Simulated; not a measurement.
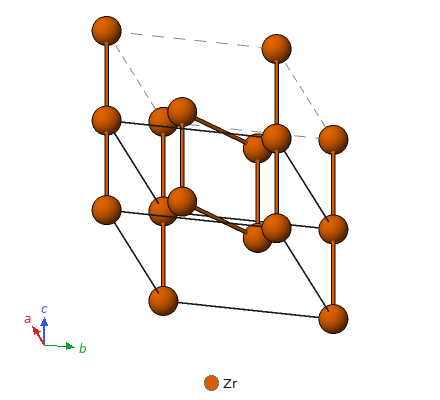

The structure; the drawing may span several cells.

Structure (in its standard cell), the end point of a relaxation with the program, DFT, RPBE, plane waves (420 eV) with PAW, scalar-relativistic; the starting structure was generated, so it need not be a known form of this composition:

```cif
data_structure
_symmetry_space_group_name_H-M 'P6/mmm'
_symmetry_Int_Tables_number 191
_cell_length_a 5.0889
_cell_length_b 5.0889
_cell_length_c 3.1681
_cell_angle_alpha 90.000
_cell_angle_beta 90.000
_cell_angle_gamma 120.000
_cell_volume 71.05
loop_
_atom_site_label
_atom_site_type_symbol
_atom_site_symmetry_multiplicity
_atom_site_Wyckoff_symbol
_atom_site_fract_x
_atom_site_fract_y
_atom_site_fract_z
_atom_site_occupancy
Zr1 Zr 1 a 0.00000 0.00000 0.00000 1
Zr2 Zr 2 d 0.33333 0.66667 0.50000 1
```

> Predict the [001] zone-axis pattern (200 kV, kinematic, B = 1 Å²).

The spots form a hexagonal net with both shortest vectors at d = 2.54 Å, 60.0° apart. They are 1 1 0 and -1 2 0. The pattern has symmetry 6mm. Reflections such as 0 1 0, 1 -1 0, 1 0 0 are allowed by the space group alone, but for these atoms absent or too weak to see.

Strongest reflections with d > 0.80 Å, one of each family (|F|² from tabulated Gaussian fits of the electron scattering factors, times a small damping for the curvature of the Ewald sphere):

```json
{"hkl": "2 -1 0", "d (Å)": "2.544", "I (strongest = 100)": "100"}
{"hkl": "3 0 0", "d (Å)": "1.469", "I (strongest = 100)": "27"}
{"hkl": "4 -2 0", "d (Å)": "1.272", "I (strongest = 100)": "18"}
{"hkl": "5 -1 0", "d (Å)": "0.962", "I (strongest = 100)": "7"}
{"hkl": "6 -3 0", "d (Å)": "0.848", "I (strongest = 100)": "4"}
```

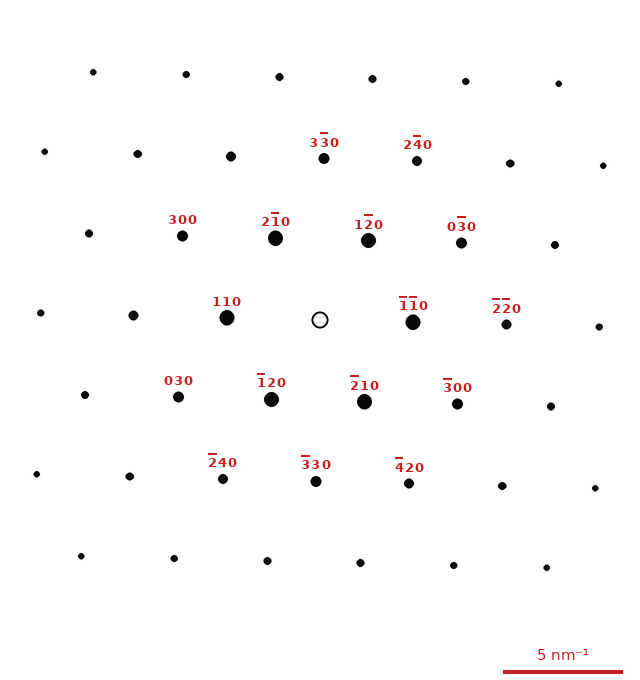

Calculated pattern, seen from the source side with [001] pointing towards the source.

Run time: the RPBE relaxation behind this (3 atoms in its input) took 7.6 s (wall time) on 2 threads of Intel Xeon Platinum 8488C (Sapphire Rapids). The host was shared, and the program was a development build.
